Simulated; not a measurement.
**MgO: geometry relaxation (part 3 of 3)**

The same run, continued: MgO (P6₃mc, 4 atoms in the cell); DFT, PBE, PAW with the program's default frozen-core files, scalar-relativistic, no spin polarisation; cutoff 420 eV, 13×13×7 k-mesh, Fermi–Dirac smearing of 0.1 eV. The structure was built on a prototype by a generator; it need not be a known phase. Its volume is 0.77 times that of the source entry. It belongs to a series of runs on one base structure; here: wurtzite relaxed under pressure, PAW files.

Geometry of the input (Å; fractional positions):
```
2.7532  0.0000  0.0000
-1.3766  2.3843  0.0000
0.0000  0.0000  4.4877
Mg 0.3333  0.6667  0.0000
Mg 0.6667  0.3333  0.5000
O  0.3333  0.6667  0.3760
O  0.6667  0.3333  0.8760
```

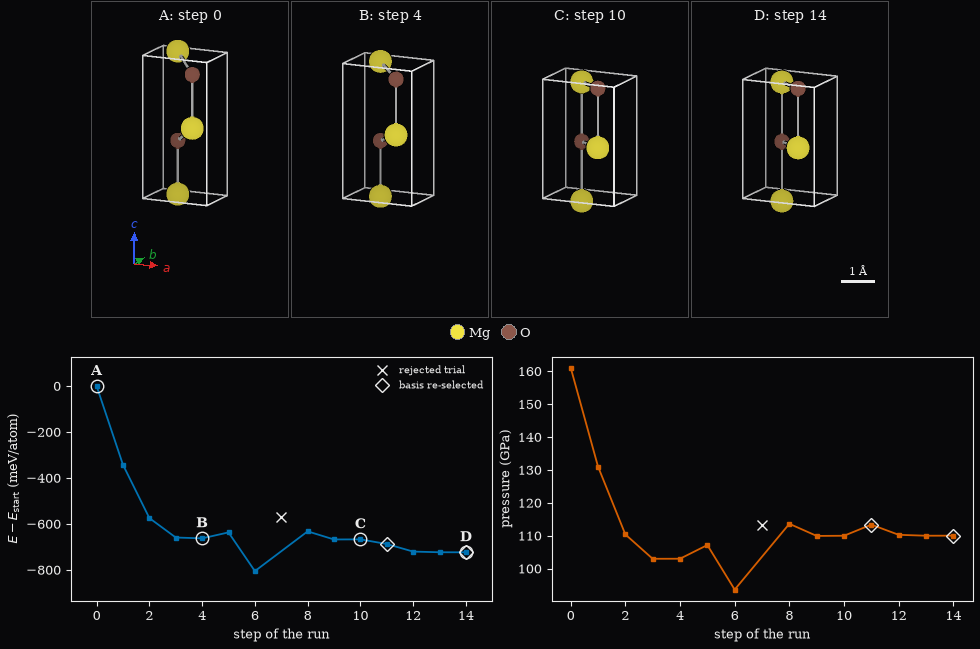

**Figure 1.** Frames of the relaxation (ball-and-stick view of the cell of the calculation, seen slightly off an axis) above the curves, on which the letters mark them (the first geometry is step 0 here and step 1 in the log).

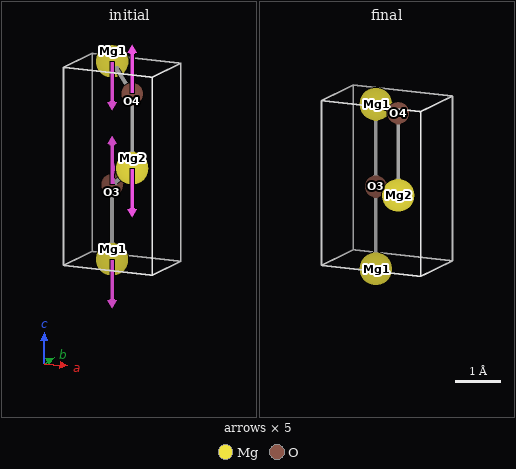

**Figure 2.** Before (left) and after (right) the relaxation, at one scale (ball-and-stick view of the cell of the calculation, seen slightly off an axis). The pink arrows give the displacements (without the part carried along by the change of the cell), magnified 5 times. The energy falls by 723 meV per atom in 12 geometry steps. Largest force component: 0.21 eV/Å at the start, 0.0001 eV/Å at the end. Pressure: 161.11 GPa at the start and 110.03 GPa at the end. The line search rejected the trial step at point 7 (counted from 0) and went back. The largest moves relative to the cell, 0.23 Å, are those of Mg1, Mg2, O3 and O4. Largest moves by element: Mg 0.23 Å, O 0.23 Å. Cell: a = b 2.753 → 3.076 Å (+11.7 %), c 4.488 → 3.734 Å (−16.8 %). Volume +3.9 %. Among the contacts that change: Mg1–O3 2.800 → 1.867 Å, Mg1–O4 1.684 → 1.776 Å. New near contacts form: Mg1–O3 (2.80 → 1.87 Å), Mg2–O4 (2.80 → 1.87 Å). Among the angles that change: Mg1–O3–Mg2 109.3° → 90.0°, O3–Mg1–O4 109.3° → 90.0°, O4–Mg1–O4 109.6° → 120.0°. The space group (tolerance 0.01 Å) goes from P6_3mc (No. 186) to P6_3/mmc (No. 194). The energy change given includes the shifts at the re-selections in mid-walk, which come without any move. A last SCF at the same geometry on a re-selected plane-wave basis shifts the energy by −0.2 meV per atom. (Atoms are counted from 1 in the order of the input.)

```
basis re-selected at this cell: Δ(F+E_penalty+E_count) = -9.947e-4 eV, ΔP = +0.015 GPa vs the last step (what re-selecting the basis moved, of the pressure what is left beyond the Pulay correction that the steps carried, after the strain that the cell walked since its last selection, with what the two solves' SCF thresholds leave and, on support functions, any second-order correction that the steps lacked; it is no measure of the basis error at this ecutwfc). This SCF's stress stands 5.15e-2 GPa from its target on what of the cell is left free (relax.cell.stress_tol is 5.50e-2 GPa) and its largest allowed force component is 1.02e-4 eV/Å (relax.f_tol is 5.00e-3 eV/Å): within both
SCF converged after 5 iterations
Free energy (F): -4984.480051 eV
Harris-Foulkes:  -4984.480051 eV  (|F-HF|=1.78e-10)
Internal energy: -4984.480051 eV  (E = F + TS)
E sigma→0 (E₀):  -4984.480051 eV
Fermi energy:    13.804473 eV
--- Per-component energies (eV) ---
  E_band       = -492.311960
  E_kinetic    = 534.956957
  E_local      = -3208.465669  (includes V_loc(G=0)·N_el)
  E_nonlocal   = 288.469688
  E_hartree    = 1143.592876
  E_xc         = -217.075198
  E_vxc        = -278.647448  (∫ρ·V_xc dr)
  E_paw        = -897.280841  (= ΣΔE_a)
  E_vpaw       = -115.816667  (= ΣTr[D̂ρ^β])
  E_aug_tail   = 0.005303  (compensation charges beyond the density's cutoff)
  E_ewald      = -2628.683168
  E_smearing   = -0.000000  (= −TS)
  E_closure    = -0.000000  (closes the sum)
  Σ components = -4984.480051   (vs F -4984.480051, Δ=0.00e0)
--- Forces (eV/Å), atoms counted from 1 ---
  atom   1  Mg    -0.00000000    -0.00000000     0.00007422
  atom   2  Mg     0.00000000     0.00000000     0.00007422
  atom   3  O      0.00000000     0.00000000    -0.00013030
  atom   4  O     -0.00000000    -0.00000000    -0.00013030
  max |Σ_I F_I| component: 1.12e-4 eV/Å
--- Stress (GPa, compression-positive) ---
      110.051506      -0.000000       0.000000
        0.000000     110.051506      -0.000000
        0.000000      -0.000000     109.979032
  P = ⅓ Tr σ = 110.0273 GPa (1100.273 kbar)
--- Band table (eV; the first three rows and the last of 84) ---
  k-point 0: bands = ["-60.3260", "-60.2611", "-27.2210", "-27.1066", "-27.1066", "-27.0105", "-27.0105", "-26.9351", "-7.8952", "-5.4012", "5.9210", "8.4906", "8.4906", "9.5728", "9.5728", "11.0170", "16.4564", "23.6605", "26.2553", "26.4142"]
  k-point 1: bands = ["-60.3227", "-60.2643", "-27.2098", "-27.1017", "-27.1017", "-27.0152", "-27.0152", "-26.9524", "-7.7671", "-5.5144", "6.0651", "8.5356", "8.5356", "9.5094", "9.5094", "10.5728", "16.8285", "22.9743", "26.1905", "26.1905"]
  k-point 2: bands = ["-60.3137", "-60.2733", "-27.1769", "-27.0881", "-27.0881", "-27.0283", "-27.0283", "-26.9991", "-7.4090", "-5.8414", "6.5157", "8.6660", "8.6660", "9.3378", "9.3378", "9.5350", "17.7306", "21.6626", "26.0456", "26.0456"]
  k-point 83: bands = ["-60.2879", "-60.2865", "-27.2602", "-27.2561", "-27.1212", "-27.0858", "-26.9640", "-26.9590", "-5.8352", "-5.7778", "6.0607", "6.1047", "7.0237", "7.7908", "10.1258", "10.2228", "20.0765", "20.4591", "25.4538", "25.6655"]
--- Relaxed structure (13 steps of the walk, 12 accepted, 2 SCFs on fresh bases) ---
  F+E_penalty+E_count = -4984.48005057 eV   max|allowed force component| = 1.023e-4 eV/Å   (the final SCF, on the basis selected at the relaxed cell)
  cell:  # Å, volume = 30.5946 Å³
    - [3.0759532274826404, -3.225196609051069e-11, 1.8331037222459195e-33]
    - [-1.5379766137133892, 2.6638536358688274, 8.173236130497129e-34]
    - [1.1193914944896658e-33, 3.0346003795930776e-33, 3.733831255661708]
  atoms:
    - { symbol: Mg, position: [0.3333333333333334, 0.6666666666666667, -0.06200076218378012] }
    - { symbol: Mg, position: [0.6666666666666667, 0.33333333333333326, 0.4379992378162199] }
    - { symbol: O, position: [0.3333333333333334, 0.6666666666666667, 0.4380007621837802] }
    - { symbol: O, position: [0.6666666666666667, 0.33333333333333326, 0.9380007621837803] }
```

## Trajectory as extended XYZ (Å, eV, eV/Å), 15 frames, from step=1 to step=15
```
4
Lattice="2.7532 0.0000 0.0000 -1.3766 2.3843 0.0000 0.0000 0.0000 4.4877" Properties=species:S:1:pos:R:3:forces:R:3 step=1 energy=-4981.58699 pressure_GPa=161.11
Mg    0.0000    1.5895    0.0000    0.0000   0.0000  -0.2123
Mg    1.3766    0.7948    2.2438    0.0000   0.0000  -0.2123
O     0.0000    1.5895    1.6874    0.0000   0.0000   0.2123
O     1.3766    0.7948    3.9312    0.0000   0.0000   0.2123
4
Lattice="2.8071 0.0000 0.0000 -1.4035 2.4310 0.0000 0.0000 0.0000 4.5368" Properties=species:S:1:pos:R:3:forces:R:3 step=2 energy=-4982.95790 pressure_GPa=131.04
Mg    0.0000    1.6207   -0.0033    0.0000   0.0000  -0.3669
Mg    1.4035    0.8103    2.2651    0.0000   0.0000  -0.3669
O     0.0000    1.6207    1.7092    0.0000   0.0000   0.3669
O     1.4035    0.8103    3.9776    0.0000   0.0000   0.3669
4
Lattice="2.8570 0.0000 0.0000 -1.4285 2.4743 0.0000 0.0000 0.0000 4.5499" Properties=species:S:1:pos:R:3:forces:R:3 step=3 energy=-4983.88434 pressure_GPa=110.41
Mg    0.0000    1.6495   -0.0111    0.0000   0.0000  -0.5069
Mg    1.4285    0.8247    2.2639    0.0000   0.0000  -0.5069
O     0.0000    1.6495    1.7218    0.0000   0.0000   0.5070
O     1.4285    0.8247    3.9967    0.0000   0.0000   0.5070
4
Lattice="2.9035 0.0000 0.0000 -1.4517 2.5145 0.0000 0.0000 0.0000 4.4584" Properties=species:S:1:pos:R:3:forces:R:3 step=4 energy=-4984.22248 pressure_GPa=103.00
Mg    0.0000    1.6763   -0.0334    0.0000   0.0000  -0.7627
Mg    1.4517    0.8382    2.1958    0.0000   0.0000  -0.7627
O     0.0000    1.6763    1.7098    0.0000   0.0000   0.7627
O     1.4517    0.8382    3.9390    0.0000   0.0000   0.7627
4
Lattice="2.9615 0.0000 0.0000 -1.4808 2.5647 0.0000 0.0000 0.0000 4.2340" Properties=species:S:1:pos:R:3:forces:R:3 step=5 energy=-4984.23727 pressure_GPa=103.02
Mg    0.0000    1.7098   -0.0790    0.0000   0.0000  -1.3848
Mg    1.4808    0.8549    2.0380    0.0000   0.0000  -1.3848
O     0.0000    1.7098    1.6710    0.0000   0.0000   1.3848
O     1.4808    0.8549    3.7880    0.0000   0.0000   1.3848
4
Lattice="3.0024 0.0000 0.0000 -1.5012 2.6001 0.0000 0.0000 0.0000 4.0152" Properties=species:S:1:pos:R:3:forces:R:3 step=6 energy=-4984.13351 pressure_GPa=107.18
Mg    0.0000    1.7334   -0.1251    0.0000   0.0000  -1.9046
Mg    1.5012    0.8667    1.8825    0.0000   0.0000  -1.9046
O     0.0000    1.7334    1.6348    0.0000   0.0000   1.9045
O     1.5012    0.8667    3.6425    0.0000   0.0000   1.9045
4
Lattice="3.0972 0.0000 0.0000 -1.5486 2.6823 0.0000 0.0000 0.0000 3.7930" Properties=species:S:1:pos:R:3:forces:R:3 step=7 energy=-4984.80751 pressure_GPa=93.63
Mg    0.0000    1.7882   -0.1872    0.0000   0.0000  -1.5685
Mg    1.5486    0.8941    1.7093    0.0000   0.0000  -1.5685
O     0.0000    1.7882    1.6133    0.0000   0.0000   1.5685
O     1.5486    0.8941    3.5098    0.0000   0.0000   1.5685
4
Lattice="3.1318 0.0000 0.0000 -1.5659 2.7122 0.0000 0.0000 0.0000 3.5743" Properties=species:S:1:pos:R:3:forces:R:3 step=8 energy=-4983.86078 pressure_GPa=113.40 accepted=F
Mg    0.0000    1.8082   -0.2492    0.0000   0.0000   1.8371
Mg    1.5659    0.9041    1.5379    0.0000   0.0000   1.8371
O     0.0000    1.8082    1.5932    0.0000   0.0000  -1.8371
O     1.5659    0.9041    3.3803    0.0000   0.0000  -1.8371
4
Lattice="3.0535 0.0000 0.0000 -1.5268 2.6444 0.0000 0.0000 0.0000 3.7387" Properties=species:S:1:pos:R:3:forces:R:3 step=9 energy=-4984.11534 pressure_GPa=113.64
Mg    0.0000    1.7630   -0.2315    0.0000   0.0000  -0.0096
Mg    1.5268    0.8815    1.6378    0.0000   0.0000  -0.0096
O     0.0000    1.7630    1.6373    0.0000   0.0000   0.0096
O     1.5268    0.8815    3.5066    0.0000   0.0000   0.0096
4
Lattice="3.0636 0.0000 0.0000 -1.5318 2.6531 0.0000 0.0000 0.0000 3.7392" Properties=species:S:1:pos:R:3:forces:R:3 step=10 energy=-4984.25667 pressure_GPa=109.95
Mg    0.0000    1.7688   -0.2318    0.0000   0.0000  -0.0008
Mg    1.5318    0.8844    1.6378    0.0000   0.0000  -0.0008
O     0.0000    1.7688    1.6378    0.0000   0.0000   0.0008
O     1.5318    0.8844    3.5074    0.0000   0.0000   0.0008
4
Lattice="3.0632 0.0000 0.0000 -1.5316 2.6528 0.0000 0.0000 0.0000 3.7398" Properties=species:S:1:pos:R:3:forces:R:3 step=11 energy=-4984.25486 pressure_GPa=110.00
Mg    0.0000    1.7685   -0.2319    0.0000   0.0000   0.0000
Mg    1.5316    0.8843    1.6380    0.0000   0.0000   0.0000
O     0.0000    1.7685    1.6380    0.0000   0.0000   0.0000
O     1.5316    0.8843    3.5079    0.0000   0.0000   0.0000
4
Lattice="3.0632 0.0000 0.0000 -1.5316 2.6528 0.0000 0.0000 0.0000 3.7398" Properties=species:S:1:pos:R:3:forces:R:3 step=12 energy=-4984.33565 pressure_GPa=113.39
Mg    0.0000    1.7685   -0.2319    0.0000   0.0000   0.0000
Mg    1.5316    0.8843    1.6380    0.0000   0.0000   0.0000
O     0.0000    1.7685    1.6380    0.0000   0.0000   0.0000
O     1.5316    0.8843    3.5079    0.0000   0.0000   0.0000
4
Lattice="3.0750 0.0000 0.0000 -1.5375 2.6630 0.0000 0.0000 0.0000 3.7341" Properties=species:S:1:pos:R:3:forces:R:3 step=13 energy=-4984.46758 pressure_GPa=110.28
Mg    0.0000    1.7754   -0.2315    0.0000   0.0000   0.0000
Mg    1.5375    0.8877    1.6355    0.0000   0.0000   0.0000
O     0.0000    1.7754    1.6355    0.0000   0.0000   0.0000
O     1.5375    0.8877    3.5026    0.0000   0.0000   0.0000
4
Lattice="3.0760 0.0000 0.0000 -1.5380 2.6639 0.0000 0.0000 0.0000 3.7338" Properties=species:S:1:pos:R:3:forces:R:3 step=14 energy=-4984.47906 pressure_GPa=110.01
Mg    0.0000    1.7759   -0.2315    0.0000   0.0000   0.0001
Mg    1.5380    0.8880    1.6354    0.0000   0.0000   0.0001
O     0.0000    1.7759    1.6354    0.0000   0.0000  -0.0001
O     1.5380    0.8880    3.5023    0.0000   0.0000  -0.0001
4
Lattice="3.0760 0.0000 0.0000 -1.5380 2.6639 0.0000 0.0000 0.0000 3.7338" Properties=species:S:1:pos:R:3:forces:R:3 step=15 energy=-4984.48005 pressure_GPa=110.03
Mg    0.0000    1.7759   -0.2315    0.0000   0.0000   0.0001
Mg    1.5380    0.8880    1.6354    0.0000   0.0000   0.0001
O     0.0000    1.7759    1.6354    0.0000   0.0000  -0.0001
O     1.5380    0.8880    3.5023    0.0000   0.0000  -0.0001
```

## Results in brief

- outcome: converged
- space group (tolerance 0.01 Å): P6₃mc (186) → P6₃/mmc (194)
- electrons treated: 32
- free energy: −4984.4801 eV
- Fermi energy: 13.804 eV
- gap on the k-point mesh: 5.44 eV
- pressure: 110.03 GPa
- final volume: 30.59 Å³
- largest force (length of the vector) at the end: under 0.001 eV/Å
- final cell: a = 3.076 Å, b = 3.076 Å, c = 3.734 Å, α = 90.00°, β = 90.00°, γ = 120.00°
- wall time: 74 s
- peak memory: 0.41 GiB

The cell was relaxed to the target pressure of the input; what is minimised is then the enthalpy E + pV.

Hardware: one thread of Intel Xeon Platinum 8259CL (Skylake/Cascade Lake). The host was shared with other jobs. The program was a development build.
